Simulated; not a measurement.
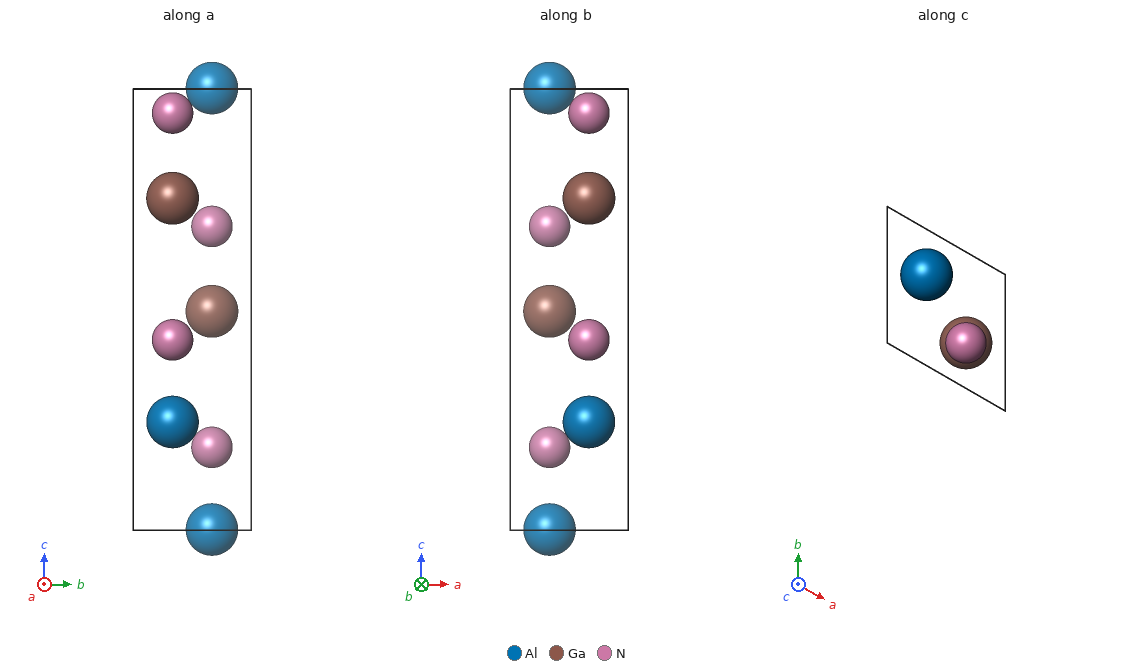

This spheres-only model is shown along the a axis, along the b axis and along the c axis. The parallelepiped is the conventional unit cell.

Lattice parameters: a = 3.1442 Å, b = 3.1442 Å, c = 10.1772 Å, α = 90.000°, β = 90.000°, γ = 120.000°.

Transcribe the picture into a CIF in P1 with every atom of the cell, with free fractional coordinates to two decimals.

```cif
data_structure
_symmetry_space_group_name_H-M 'P 1'
_symmetry_Int_Tables_number 1
_cell_length_a 3.1442
_cell_length_b 3.1442
_cell_length_c 10.1772
_cell_angle_alpha 90.000
_cell_angle_beta 90.000
_cell_angle_gamma 120.000
_cell_volume 87.13
loop_
_atom_site_label
_atom_site_type_symbol
_atom_site_fract_x
_atom_site_fract_y
_atom_site_fract_z
_atom_site_occupancy
Al1 Al 0.3333 0.6667 0.00 1
Ga1 Ga 0.3333 0.6667 0.50 1
Al2 Al 0.6667 0.3333 0.25 1
Ga2 Ga 0.6667 0.3333 0.75 1
N1 N 0.3333 0.6667 0.19 1
N2 N 0.3333 0.6667 0.69 1
N3 N 0.6667 0.3333 0.43 1
N4 N 0.6667 0.3333 0.95 1
```

The cell started as a structure type filled with these elements by a generator (whether the compound takes this form wasn't checked). Earlier steps of the study, as a rule a relaxation of our own, may have changed the cell and positions, so they can lie some per cent off the listed ones. It went into a calculation with the program.

At this level of theory the run's own cell isn't at rest (compressed, at 5 GPa), so its distances can differ from those at equilibrium, the more so the softer the solid.

Cost: the run behind this (8 atoms in its input) took 12 s of wall time on 4 threads of AMD EPYC 9R45 (Zen 5), with a peak memory of 1.3 GiB. Launch command: `dft run input.yaml --threads 4 --pin off --max-ram 6451MiB --backend cpu --events-out ev --progress --plain --runs-dir out`. The host was shared with other jobs. The program was a development build.
